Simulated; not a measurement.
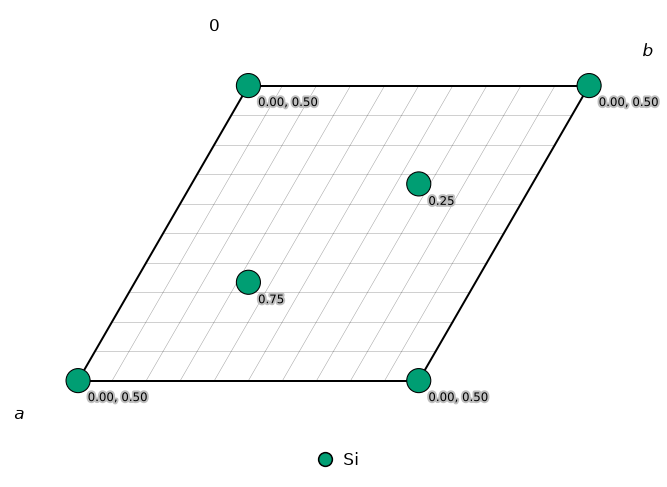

Plan of a unit cell projected along c (a down the page, b across); the numbers are heights as fractions of c, and atoms on the cell's edges are repeated. The grid marks tenths of a and b. Source: the end point of a relaxation with DFT, RPBE, plane waves (420 eV) with PAW, scalar-relativistic; the starting structure was generated, so it need not be a known form of this composition. The drawing is computed from the coordinates (standard cell, symmetry found to 0.002 Å).

a = 2.730 Å, b = 2.730 Å, c = 9.057 Å, α = 90.00°, β = 90.00°, γ = 120.00°.

What does the cell contain?

Answer. 4 Si: Si, Z = 4.

Which space group?

Answer. P6_3/mmc, No. 194, primitive hexagonal.

Give the fractional coordinates of all atoms, to two places.

Answer.
| atom | x | y | z |
| --- | --- | --- | --- |
| Si | 0.00 | 0.00 | 0.00 |
| Si | 0.00 | 0.00 | 0.50 |
| Si | 0.33 | 0.67 | 0.25 |
| Si | 0.67 | 0.33 | 0.75 |

Cost: the RPBE relaxation behind this (4 atoms in its input) took 9.2 s of wall time on 2 threads of Intel Xeon Platinum 8488C (Sapphire Rapids). The host was shared, so the time is rough. The program was a development build.
